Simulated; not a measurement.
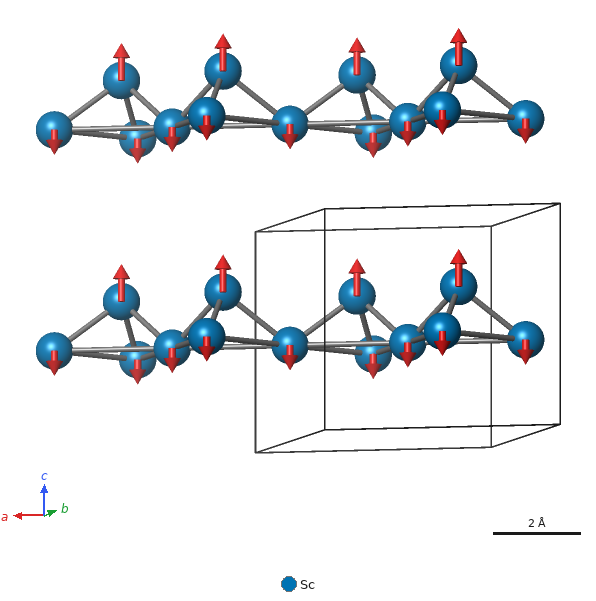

A relaxation of solid Sc (built on the random type) (coarse preliminary run). The starting structure is drawn; red arrows show the displacements (the part carried along by the change of the cell is left out), at their true length.

A ball-and-stick model of the cell of the calculation, repeated 2 × 1 × 2 with one cell outlined, seen from a free direction.

Case: random cell with space group P6mm (No. 183).

Theory: DFT PBE, scalar-relativistic, plane waves, PAW. (plane-wave cutoff 420 eV; k-point mesh 6 × 6 × 4; occupations gaussian; smearing width 0.1 eV; no spin polarisation; cell and atoms relaxed; force threshold 0.04 eV/Å; at most 70 steps)

Q: Describe the change and its energy.

A: The largest moves relative to the cell, 0.87 Å, are those of Sc atoms. The drawn cell changes as follows: a = b 5.595 → 6.055 Å (+8.2 %), c 5.130 → 5.441 Å (+6.1 %); the volume changes by +24.2 %. Near-neighbour distances that change, for instance: Sc–Sc 2.007 → 3.234 Å, Sc–Sc 4.257 → 3.234 Å, Sc–Sc 3.230 → 3.496 Å, Sc–Sc 2.797 → 3.027 Å. New near contacts form: Sc–Sc (4.26 → 3.23 Å). Among the angles between lasting bonds that change: Sc–Sc–Sc 107.2° → 65.4°, Sc–Sc–Sc 88.4° → 55.8°, Sc–Sc–Sc 134.2° → 117.9°. The space group (tolerance 0.01 Å) goes from P6mm (No. 183) to P6/mmm (No. 191). The energy falls by 2202 meV per atom in 8 accepted moves (9 points after the start). Largest force component: 6.1 eV/Å at the start, 0.00023 eV/Å at the end. The pressure goes from 20.04 to −0.02 GPa. At 1 point the geometry stayed and the basis and grid were re-selected for the new cell (energy shift of 0.6 meV per atom at most each time).

The PBE cell relaxation behind this (5 atoms in its input) took 89 s on one thread (processor not recorded). The program was a development build.
